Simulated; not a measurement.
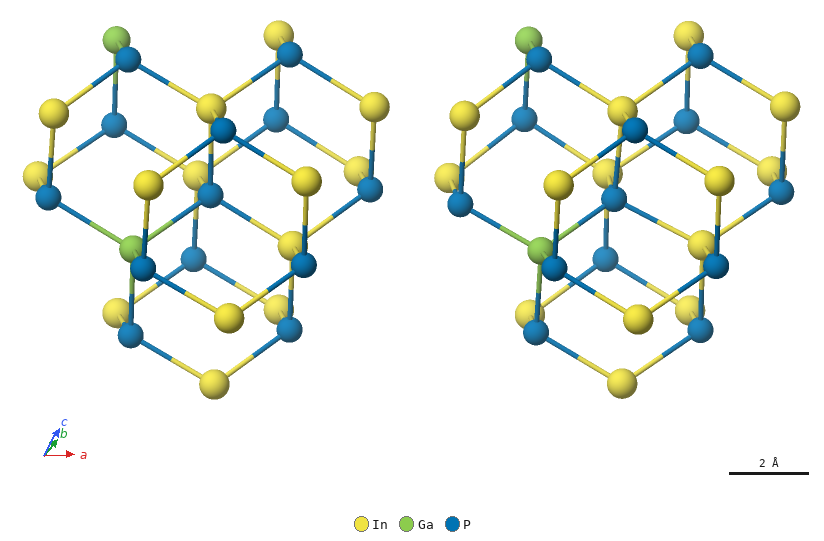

Two geometries of solid In₅₆Ga₈P₆₄ (a generated structure, set up in P1), drawn at one scale. One is the start of a relaxation, the other its converged end. A ball-and-stick model of the atoms within 5.0 Å of the atom that moves most (axes of the cell of the calculation (origin shifted)), seen from a free direction.

These are results of DFT, PBEsol, PAW, plane waves, not measurements. (plane-wave cutoff 420 eV; k-point mesh 1 × 1 × 1; mesh shifted by (0.5, 0.5, 0.5); no spin polarisation; cell relaxed at fixed shape; force threshold 0.03 eV/Å; at most 80 steps)

> Which one is relaxed?

The right one is the relaxed one. The largest move relative to the cell is that of a P atom, 0.23 Å along [−2 −1 −1]. By element the largest moves are P 0.23 Å, In 0.11 Å, Ga 0.10 Å. The volume changes by −0.2 %, with a = b = c 16.476 → 16.466 Å (−0.1 %). Near-neighbour distances that change, for instance: Ga–P 2.563 → 2.397 Å, Ga–P 2.540 → 2.402 Å, Ga–P 2.527 → 2.393 Å, Ga–P 2.509 → 2.378 Å. Among the angles between lasting bonds that change: P–In–P 107.3° → 114.2°, P–In–P 107.9° → 113.9°, In–P–Ga 107.5° → 113.2°. The space group stays P1 (No. 1). Over 4 geometry steps the energy falls by 25.5 meV per atom. The largest force component goes from 1.6 to 0.027 eV/Å. Pressure: 0.40 GPa at the start and 0.04 GPa at the end. Cost: 8.6 s on 1 × NVIDIA GB200 with 8 threads of Arm Neoverse-V2, peak memory 2.8 GiB.
